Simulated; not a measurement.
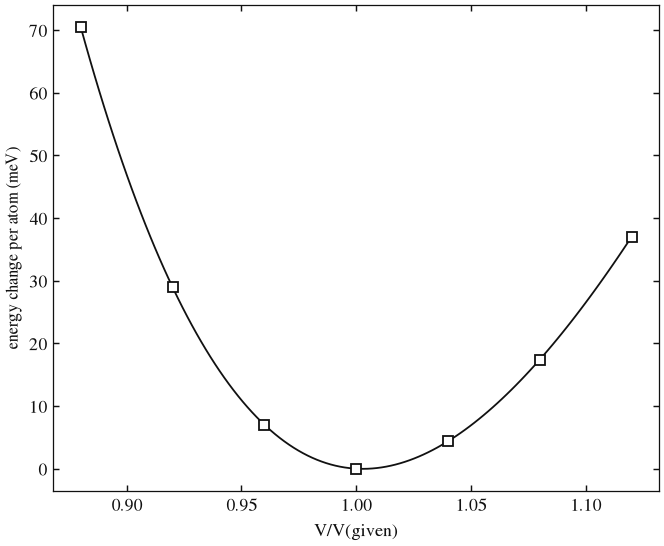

The plot gives the computed energy change per atom against V/V(given).

How it was computed, with an electronic-structure code: plane-wave DFT, scalar-relativistic PAW made under PBE with cores redone for the functional, no dispersion; the given relaxed cell is scaled uniformly, energy at zero smearing counts from the unscaled cell, pressure at the given Fermi-Dirac smearing is positive in compression. Level: r2SCAN, no spin polarisation.

For which of these solids was it computed?
A. Cd, P6_3/mmc (No. 194), 21.6 Å³/atom
B. Ti, P6_3/mmc (No. 194), 17.4 Å³/atom
C. Ir, Im-3m (No. 229), 14.7 Å³/atom

A, Cd: energy change per atom from 0.00 meV to 70.46 meV, V0 21.67 Å³/atom, B0 51.6 GPa. The others give: Ti, energy change per atom from 0 meV to 107 meV, V0 17.41 Å³/atom, B0 116 GPa; Ir, energy change per atom from 0 meV to 280 meV, V0 14.71 Å³/atom, B0 333 GPa.

Timing: 21 timed runs behind this (r2SCAN equation of state) needed 5.1 to 38 s of wall time each (median 29 s), on one thread of Intel Xeon Platinum 8259CL (Skylake/Cascade Lake). The hosts were shared, and the program was a development build.
